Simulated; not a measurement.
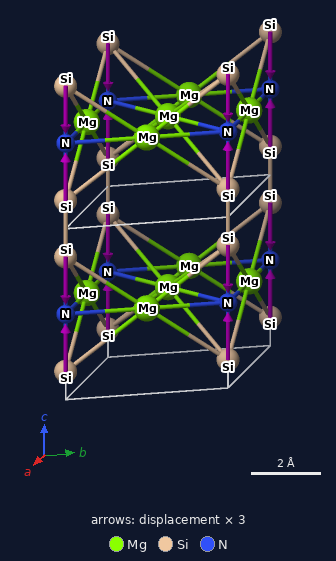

A relaxation of crystalline Mg₃Si₂N (a generated structure, set up in P6/mmm) (coarse preliminary run). The starting structure is drawn; purple arrows show the displacements (the part carried along by the change of the cell is left out), 3 times their true length.

A ball-and-stick model of the cell of the calculation, repeated 1 × 1 × 2 with one cell outlined, seen slightly off an axis.

Computed with DFT PBE, scalar-relativistic, plane waves, PAW. Set-up: plane-wave cutoff 420 eV; k-point mesh 6 × 6 × 4; occupations gaussian; smearing width 0.1 eV; no spin polarisation; cell and atoms relaxed; force threshold 0.04 eV/Å; at most 70 steps.

### What happened in the run?

The largest moves relative to the cell, 0.48 Å, are those of Si atoms. Mg and N stay in place. The drawn cell changes as follows: a = b 4.936 → 5.620 Å (+13.9 %), c 5.187 → 6.571 Å (+26.7 %); the volume changes by +64.2 %. Among the contacts that change: Si–Si 1.717 → 3.144 Å, Mg–N 2.468 → 2.810 Å, Mg–Mg 2.468 → 2.810 Å, Mg–Si 3.017 → 3.291 Å. Near contacts open: Si–Si (1.72 → 3.14 Å). The space group stays P6/mmm (No. 191). After 11 accepted moves (13 points after the start) the energy has fallen by 5.326 eV per cell of the calculation. Largest force component: 15 eV/Å at the start, 0.0027 eV/Å at the end. Pressure: 27.73 GPa at the start and 0.01 GPa at the end. At 2 points the geometry stayed and the basis and grid were re-selected for the new cell (energy shift of 0.194 eV per cell of the calculation at most each time).

Timing: the PBE cell relaxation behind this (6 atoms in its input) took 2.2 min of wall time on one thread of Intel Xeon at 2.5 GHz (Skylake/Cascade Lake), with a peak memory of 0.47 GiB. Launch command: `dft run input.yaml --threads 1 --pin off --max-ram 2560MiB --backend cpu --events-out ev --progress --plain --runs-dir out`. The host was shared with other jobs. The program was a development build.
